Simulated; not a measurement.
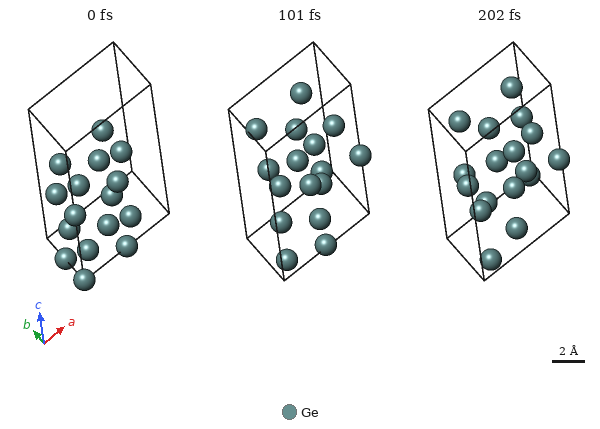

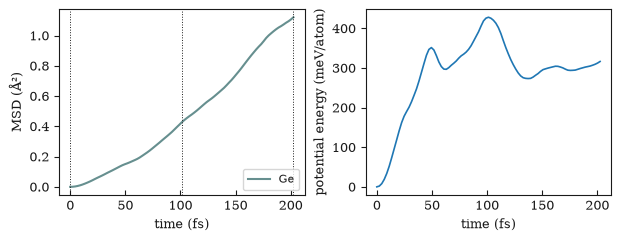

Molecular dynamics of a 16-atom cell of Ge, 202 fs long. The cell was cut from the diamond crystal. Frames and the history of the run. Style: spheres-only. Shown: the reduced simulation cell, slightly off an axis. Atoms that leave the cell re-enter on the other side. Lengths and directions refer to the drawn axes.

Theory: DFT PBE-D3(BJ), scalar-relativistic, plane waves, PAW. Set-up: plane-wave cutoff 420 eV; k-point mesh 2 × 2 × 2; Fermi-Dirac smearing 0.36 eV; volume 1.15 times that of the reference cell; Langevin thermostat (NVT); set temperature 4200 K; time step 2.25 fs; friction 0.02 per fs.

Q: What do the frames and curves show?

A: Root-mean-square distances from the starting positions over the second half, with the common drift of all atoms taken out: Ge 0.88 Å. That is a large part of the typical shortest distance between atoms in the first frame, about 2.6 Å and still growing: the atoms leave their places as in a liquid, so the crystal loses its order. Over the second half the temperature averages 2957 K (spread ±480 K). The potential energy in the second half lies on average 315 meV per atom above the first frame.

Limits of the set-up: the k-point mesh may be coarse for a cell with partly filled bands.

The run took 14 min on 2 threads of Intel(R) Xeon(R) Platinum 8488C (Sapphire Rapids), with other jobs on the host, peak memory 1.5 GiB.
